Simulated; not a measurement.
**Ni: a changed input and its effect**

System: Ni (Im-3m, 1 atom in the cell).
Method of the first run: DFT PBE, scalar-relativistic, plane waves, PAW, spin-polarised.

The structure was made by a generator; it need not be a known phase. Text and figures count atoms from 1; the logs count them from 0 in places.

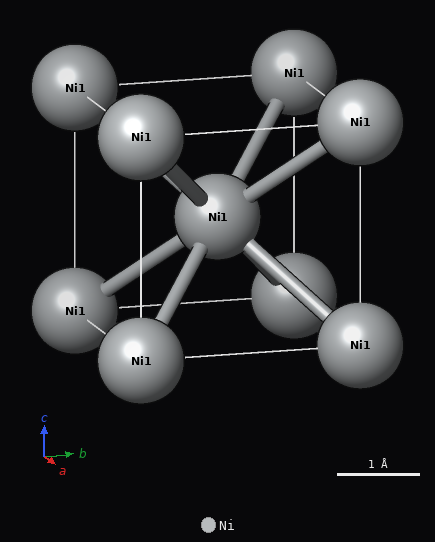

Figure 1. The input geometry (ball-and-stick view of the cell 2 times as large as that of the calculation, set on its symmetry axes, seen slightly off an axis; atoms are numbered from 1 in the order of the input). Near neighbours in the crystal (not all of them lie inside the picture): Ni has 8 Ni at 2.43 Å.

### Input, the first run
```yaml
crystal:
  lattice:
    - [-1.4028443891, 1.4028443891, 1.4028443891]
    - [1.4028443891, -1.4028443891, 1.4028443891]
    - [1.4028443891, 1.4028443891, -1.4028443891]
  atoms:
    - { symbol: Ni, position: [0.0, 0.0, 0.0], spin: 0.69 }
basis:
  ecutwfc: 420
  ecutrho_ratio: 4
kpoints:
  mp_grid: { grid: [10, 10, 10] }
hamiltonian:
  xc: pbe
scf:
  occupations: { method: gaussian, width: 0.05 }
output:
  forces: true
  stress: true
  eigenvalues: true
  populations: true
magnetization:
  spin_polarized: true
```

Hardware: 4 threads of an x86-64 CPU, shared host.

### Output, shortened to warnings, some set-up lines, iterations and results (the first run)
```
Basis set: ecut = 420 eV, 201 PW (Γ), exchange–correlation on 36×36×36 points (8 copies of the dense FFT grid, shifted against one another)
Symmetry: 48 space group operations
k-points: 47 of 1000
Initial density: superposition of atomic densities (chi_scale 0.1, normalization cell)
[...]
SCF iter   1: F=—  HF=-5838.800365 eV  |F-HF|=—  |Δ(HF+E_count)|=         —  Δρ=8.15e-2 (↑1.11e-2 ↓8.15e-2)  dr2=5.17e-1  dr2_m=1.54e-1  M=0.822 μB ∫|m|=0.861 μB  β_m=0.30  …
SCF iter   2: F=—  HF=-5838.746826 eV  |F-HF|=—  |Δ(HF+E_count)|=   5.35e-2  Δρ=4.87e-2 (↑4.87e-2 ↓2.24e-2)  dr2=2.45e-1  dr2_m=2.34e-2  M=0.727 μB ∫|m|=0.772 μB  β_m=0.26  …
SCF iter   3: F=—  HF=-5838.959484 eV  |F-HF|=—  |Δ(HF+E_count)|=   2.13e-1  Δρ=2.40e-2 (↑2.40e-2 ↓9.54e-3)  dr2=2.56e-2  dr2_m=1.73e-2  M=0.727 μB ∫|m|=0.774 μB  β_m=0.57  …
SCF iter   4: F=—  HF=-5839.520252 eV  |F-HF|=—  |Δ(HF+E_count)|=   5.61e-1  Δρ=2.01e-2 (↑1.56e-2 ↓2.01e-2)  dr2=8.03e-2  dr2_m=1.50e-3  M=0.670 μB ∫|m|=0.731 μB  β_m=0.44  …
SCF iter   5: F=—  HF=-5839.590456 eV  |F-HF|=—  |Δ(HF+E_count)|=   7.02e-2  Δρ=2.94e-3 (↑2.26e-3 ↓2.94e-3)  dr2=2.29e-4  dr2_m=4.71e-4  M=0.663 μB ∫|m|=0.728 μB  β_m=0.57  …
SCF iter   6: F=—  HF=-5839.617454 eV  |F-HF|=—  |Δ(HF+E_count)|=   2.70e-2  Δρ=8.76e-3 (↑5.03e-3 ↓8.76e-3)  dr2=9.99e-4  dr2_m=4.77e-3  M=0.616 μB ∫|m|=0.686 μB  β_m=0.57  …
SCF iter   7: F=-5839.615797 eV  HF=-5839.617821 eV  |F-HF|=2.02e-3  |Δ(HF+E_count)|=   3.66e-4  Δρ=5.77e-3 (↑9.71e-4 ↓5.77e-3)  dr2=2.14e-3  dr2_m=9.54e-4  M=0.603 μB …
SCF iter   8: F=-5839.617581 eV  HF=-5839.616587 eV  |F-HF|=9.94e-4  |Δ(HF+E_count)|=   1.23e-3  Δρ=2.02e-3 (↑9.72e-4 ↓2.02e-3)  dr2=5.14e-4  dr2_m=3.72e-5  M=0.601 μB …
SCF iter   9: F=-5839.617690 eV  HF=-5839.617733 eV  |F-HF|=4.27e-5  |Δ(HF+E_count)|=   1.15e-3  Δρ=2.17e-3 (↑3.69e-4 ↓2.17e-3)  dr2=3.59e-4  dr2_m=1.05e-4  M=0.604 μB …
SCF iter  10: F=-5839.617880 eV  HF=-5839.617880 eV  |F-HF|=5.77e-8  |Δ(HF+E_count)|=   1.47e-4  Δρ=1.42e-4 (↑2.41e-5 ↓1.42e-4)  dr2=1.57e-6  dr2_m=3.99e-7  M=0.606 μB …
SCF iter  11: F=-5839.617881 eV  HF=-5839.617881 eV  |F-HF|=6.92e-9  |Δ(HF+E_count)|=   1.04e-6  Δρ=2.40e-5 (↑4.22e-6 ↓2.40e-5)  dr2=3.92e-8  dr2_m=1.60e-8  M=0.606 μB …
SCF iter  12: F=-5839.617881 eV  HF=-5839.617881 eV  |F-HF|=1.54e-9  |Δ(HF+E_count)|=   1.22e-8  Δρ=4.13e-6 (↑4.13e-6 ↓1.72e-6)  dr2=1.80e-9  dr2_m=2.53e-10  M=0.606 μB …
SCF 1 converged in 12 iterations: F = -5839.617881 eV  dr2 = 1.80e-9
at 1 of the mixer's solves, the last at iteration 6, it left a direction of its history that read negative out of its fit and stepped the other way along it
SCF converged after 12 iterations
Magnetization: 0.6061 μB (9.3031 up, 8.6969 down)
Absolute magnetization: 0.6752 μB (∫|ρ↑−ρ↓|, with the PAW one-centre terms)
Spin contamination: 0.0054 ħ² per cell (⟨S²⟩ above its minimum at these occupations)
Per-site moments (μB) at R_I (Å): [(0.6377684483193611, 1.0022915747765757)]
Free energy (F): -5839.617881 eV
Harris-Foulkes:  -5839.617881 eV  (|F-HF|=1.54e-9)
Internal energy: -5839.615157 eV  (E = F + TS)
E sigma→0 (E₀):  -5839.616519 eV
Entropy (-TS):   -0.002724 eV (-2.724 meV/atom)
Fermi energy:    17.732816 eV
--- Per-component energies (eV) ---
  E_band       = -288.394240
  E_kinetic    = 282.152238
  E_local      = -3463.669962  (includes V_loc(G=0)·N_el)
  E_nonlocal   = 636.754414
  E_hartree    = 1446.098334
  E_xc         = -84.570825
  E_vxc        = -109.039200  (∫ρ·V_xc dr)
  E_paw        = -1630.600674  (= ΣΔE_a)
  E_vpaw       = -526.792198  (= ΣTr[D̂ρ^β])
  E_aug_tail   = 0.000531  (compensation charges beyond the density's cutoff)
  E_ewald      = -3025.779212
  E_smearing   = -0.002724  (= −TS)
  E_closure    = 0.000000  (closes the sum)
  Σ components = -5839.617881   (vs F -5839.617881, Δ=0.00e0)
--- Forces (eV/Å), atoms counted from 1 ---
  atom   1  Ni    -0.00000000     0.00000000    -0.00000000
  max |Σ_I F_I| component: 1.40e-31 eV/Å
--- Stress (GPa, compression-positive) ---
       -0.533716       0.000000       0.000000
        0.000000      -0.533716      -0.000000
       -0.000000      -0.000000      -0.533716
  P = ⅓ Tr σ = -0.5337 GPa (-5.337 kbar)
--- Löwdin populations: 1 site ---
  site symbol       q [e]    m [muB]
     0     Ni     17.7820     0.6309
  spilling = 0.012112 (of n_electrons = 18.000000)
```

The input of the second run differs as follows (lines with − go, lines with + come):
```diff
-    - [-1.4028443891, 1.4028443891, 1.4028443891]
-    - [1.4028443891, -1.4028443891, 1.4028443891]
-    - [1.4028443891, 1.4028443891, -1.4028443891]
+    - [-1.3969149756, 1.3969149756, 1.3969149756]
+    - [1.3969149756, -1.3969149756, 1.3969149756]
+    - [1.3969149756, 1.3969149756, -1.3969149756]
-    - { symbol: Ni, position: [0.0, 0.0, 0.0], spin: 0.69 }
+    - { symbol: Ni, position: [0.0, 0.0, 0.0], spin: 0.8 }
```

What does this change do to the results?

With the same functional and potentials, the second run lies 0.6 meV per atom higher. The pressure goes from −0.53 to 1.92 GPa. The volume per atom goes from 11.04 to 10.90 Å³. The number of SCF iterations is the same.

### Output, shortened to warnings, some set-up lines, iterations and results (the second run)
```
Basis set: ecut = 420 eV, 201 PW (Γ), exchange–correlation on 36×36×36 points (8 copies of the dense FFT grid, shifted against one another)
Symmetry: 48 space group operations
k-points: 47 of 1000
Initial density: superposition of atomic densities (chi_scale 0.1, normalization cell)
[...]
SCF iter   1: F=—  HF=-5838.784746 eV  |F-HF|=—  |Δ(HF+E_count)|=         —  Δρ=6.88e-2 (↑2.19e-2 ↓6.88e-2)  dr2=5.53e-1  dr2_m=5.76e-2  M=0.822 μB ∫|m|=0.861 μB  β_m=0.30  …
SCF iter   2: F=—  HF=-5838.727539 eV  |F-HF|=—  |Δ(HF+E_count)|=   5.72e-2  Δρ=3.93e-2 (↑3.93e-2 ↓3.26e-2)  dr2=2.51e-1  dr2_m=5.14e-3  M=0.727 μB ∫|m|=0.771 μB  β_m=0.25  …
SCF iter   3: F=—  HF=-5838.906525 eV  |F-HF|=—  |Δ(HF+E_count)|=   1.79e-1  Δρ=1.69e-2 (↑1.69e-2 ↓1.29e-2)  dr2=2.86e-2  dr2_m=4.02e-3  M=0.727 μB ∫|m|=0.774 μB  β_m=0.61  …
SCF iter   4: F=—  HF=-5839.499131 eV  |F-HF|=—  |Δ(HF+E_count)|=   5.93e-1  Δρ=2.55e-2 (↑1.75e-2 ↓2.55e-2)  dr2=1.13e-1  dr2_m=3.05e-3  M=0.672 μB ∫|m|=0.730 μB  β_m=0.16  …
SCF iter   5: F=—  HF=-5839.110306 eV  |F-HF|=—  |Δ(HF+E_count)|=   3.89e-1  Δρ=8.80e-3 (↑6.88e-3 ↓8.80e-3)  dr2=2.24e-3  dr2_m=2.80e-3  M=0.726 μB ∫|m|=0.774 μB  β_m=0.43  …
SCF iter   6: F=—  HF=-5839.588112 eV  |F-HF|=—  |Δ(HF+E_count)|=   4.78e-1  Δρ=7.10e-3 (↑6.81e-3 ↓7.10e-3)  dr2=1.77e-4  dr2_m=4.63e-3  M=0.660 μB ∫|m|=0.723 μB  β_m=0.41  …
SCF iter   7: F=-5839.602375 eV  HF=-5839.572183 eV  |F-HF|=3.02e-2  |Δ(HF+E_count)|=   1.59e-2  Δρ=1.26e-2 (↑8.53e-3 ↓1.26e-2)  dr2=2.57e-2  dr2_m=8.27e-4  M=0.641 μB …
SCF iter   8: F=-5839.616935 eV  HF=-5839.615989 eV  |F-HF|=9.46e-4  |Δ(HF+E_count)|=   4.38e-2  Δρ=2.22e-3 (↑2.22e-3 ↓1.41e-3)  dr2=6.48e-4  dr2_m=4.32e-5  M=0.592 μB …
SCF iter   9: F=-5839.617250 eV  HF=-5839.617212 eV  |F-HF|=3.76e-5  |Δ(HF+E_count)|=   1.22e-3  Δρ=6.51e-4 (↑6.51e-4 ↓3.85e-4)  dr2=5.56e-5  dr2_m=3.55e-6  M=0.596 μB …
SCF iter  10: F=-5839.617280 eV  HF=-5839.617280 eV  |F-HF|=6.49e-7  |Δ(HF+E_count)|=   6.85e-5  Δρ=8.95e-5 (↑3.88e-5 ↓8.95e-5)  dr2=9.22e-7  dr2_m=8.87e-8  M=0.597 μB …
SCF iter  11: F=-5839.617280 eV  HF=-5839.617280 eV  |F-HF|=6.28e-8  |Δ(HF+E_count)|=   5.17e-8  Δρ=2.67e-5 (↑1.25e-5 ↓2.67e-5)  dr2=9.57e-8  dr2_m=5.60e-9  M=0.597 μB …
SCF iter  12: F=-5839.617280 eV  HF=-5839.617280 eV  |F-HF|=2.80e-10  |Δ(HF+E_count)|=   7.42e-9  Δρ=2.52e-6 (↑9.81e-7 ↓2.52e-6)  dr2=5.29e-10  dr2_m=1.86e-10  M=0.597 μB …
SCF 1 converged in 12 iterations: F = -5839.617280 eV  dr2 = 5.29e-10
at 1 of the mixer's solves, the last at iteration 6, it left a direction of its history that read negative out of its fit and stepped the other way along it
SCF converged after 12 iterations
Magnetization: 0.5966 μB (9.2983 up, 8.7017 down)
Absolute magnetization: 0.6642 μB (∫|ρ↑−ρ↓|, with the PAW one-centre terms)
Spin contamination: 0.0053 ħ² per cell (⟨S²⟩ above its minimum at these occupations)
Per-site moments (μB) at R_I (Å): [(0.6275757989392204, 0.9980551810321285)]
Free energy (F): -5839.617280 eV
Harris-Foulkes:  -5839.617280 eV  (|F-HF|=2.80e-10)
Internal energy: -5839.614474 eV  (E = F + TS)
E sigma→0 (E₀):  -5839.615877 eV
Entropy (-TS):   -0.002806 eV (-2.806 meV/atom)
Fermi energy:    18.016648 eV
--- Per-component energies (eV) ---
  E_band       = -283.689925
  E_kinetic    = 282.404241
  E_local      = -3442.753651  (includes V_loc(G=0)·N_el)
  E_nonlocal   = 636.639936
  E_hartree    = 1437.903756
  E_xc         = -84.698373
  E_vxc        = -109.212879  (∫ρ·V_xc dr)
  E_paw        = -1630.488280  (= ΣΔE_a)
  E_vpaw       = -526.577303  (= ΣTr[D̂ρ^β])
  E_aug_tail   = 0.000480  (compensation charges beyond the density's cutoff)
  E_ewald      = -3038.622582
  E_smearing   = -0.002806  (= −TS)
  E_closure    = 0.000000  (closes the sum)
  Σ components = -5839.617280   (vs F -5839.617280, Δ=0.00e0)
--- Forces (eV/Å), atoms counted from 1 ---
  atom   1  Ni    -0.00000000     0.00000000     0.00000000
  max |Σ_I F_I| component: 8.22e-32 eV/Å
--- Stress (GPa, compression-positive) ---
        1.918211      -0.000000      -0.000000
       -0.000000       1.918211       0.000000
       -0.000000      -0.000000       1.918211
  P = ⅓ Tr σ = 1.9182 GPa (19.182 kbar)
--- Löwdin populations: 1 site ---
  site symbol       q [e]    m [muB]
     0     Ni     17.7820     0.6207
  spilling = 0.012109 (of n_electrons = 18.000000)
```

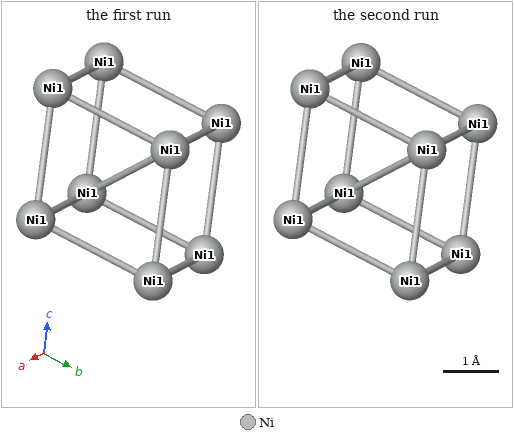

Figure 2. The two input geometries at one scale (ball-and-stick view of the cell of the calculation, seen slightly off an axis). No atom moves by more than 0.005 Å relative to the cell. The volume changes by −1.3 %, with a = b = c 2.430 → 2.420 Å (−0.4 %). Among the contacts that change: Ni1–Ni1 2.430 → 2.420 Å.

### The two runs side by side

| quantity | the first run | the second run |
| --- | --- | --- |
| outcome | converged | converged |
| free energy per atom (eV) | −5839.6179 | −5839.6173 |
| energy per atom, smearing taken to zero (eV) | −5839.6165 | −5839.6159 |
| gap on the mesh (eV) | 0.00 | 0.00 |
| net moment of the cell (μB) | 0.61 | 0.60 |
| absolute moment of the cell (μB) | 0.68 | 0.66 |
| pressure (GPa) | −0.53 | 1.92 |
| volume per atom (Å³) | 11.04 | 10.90 |
| largest force (eV/Å) | 0.000 | 0.000 |
| SCF iterations | 12 | 12 |
| irreducible k-points | 47 | 47 |
| plane waves at Γ | 201 | 201 |
| wall time (shared host) | 0.59 s | 0.57 s |
